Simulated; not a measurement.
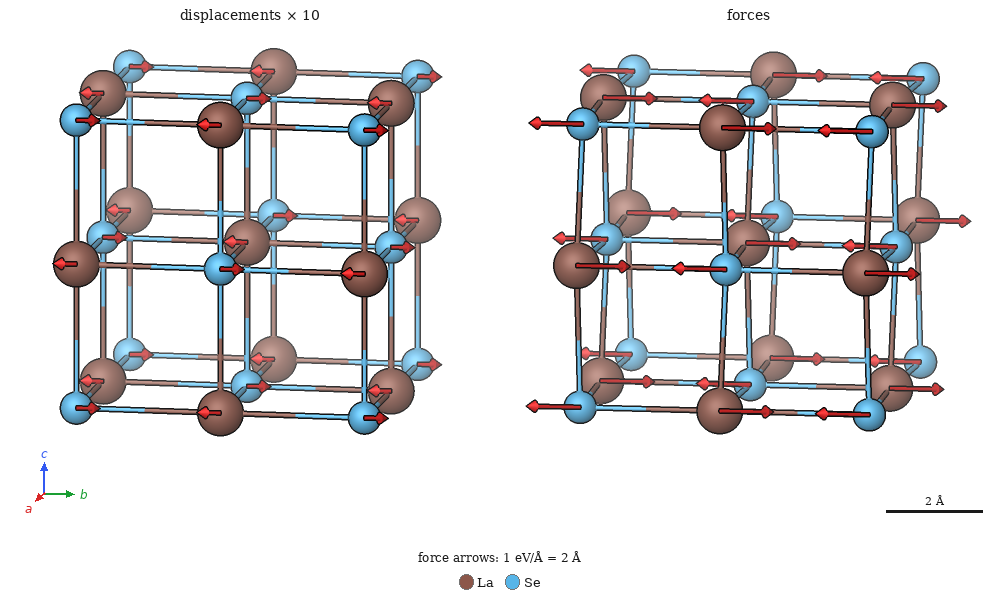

Left: crystalline LaSe (built on the rocksalt type), with red arrows for the displacements applied to it (without the part that the change of the cell carries along). Right: the displaced structure with the computed forces. Besides, the cell is strained by +1.0 % along [1 3 1], −1.1 % roughly along [3 −1 −1], −1.9 % roughly along [0 1 −2] (volume −2.0 %). A ball-and-stick model of the conventional cell (4 times the calculation's cell), seen slightly off an axis. Lengths and directions refer to the drawn axes.

Method: DFT PBE, scalar-relativistic, plane waves, PAW. Set-up: plane-wave cutoff 420 eV; k-point mesh 10 × 10 × 10; occupations gaussian; smearing width 0.05 eV; no spin polarisation.

Q: How do the forces relate to the distortion?

A: Atoms are displaced by 0.06 Å relative to the cell: La 0.06 Å roughly along [1 −1 0], Se 0.06 Å roughly along [−1 1 0]. No relaxation follows. The energy rises by 27.5 meV per atom. The pressure goes from 0.0 to 1.9 GPa. The principal stresses (compression positive) are 3.0 GPa roughly along c, 2.3 GPa along a, 0.2 GPa along b. The largest forces, 0.7 eV/Å, act on La and Se; on the Se atom it points roughly along [1 −1 0]. The forces point straight back along the displacements (cosine −1.00). Among the bonded contacts that change: La–Se 3.053 → 2.950 to 3.160 Å. The space group (tolerance 0.01 Å) goes from Fm-3m (No. 225) to P1 (No. 1).

Run times: of two timed runs behind this (PBE single point; inputs of 2 atoms), the shorter needed 2.7 s of wall time and the longer 39 s, on 2 threads of Arm Neoverse N1. Launch command: `dft run input.yaml --threads 2 --pin off --max-ram 3072MiB --backend cpu --events-out ev --progress --plain --runs-dir out`. The hosts were shared, and the program was a development build.
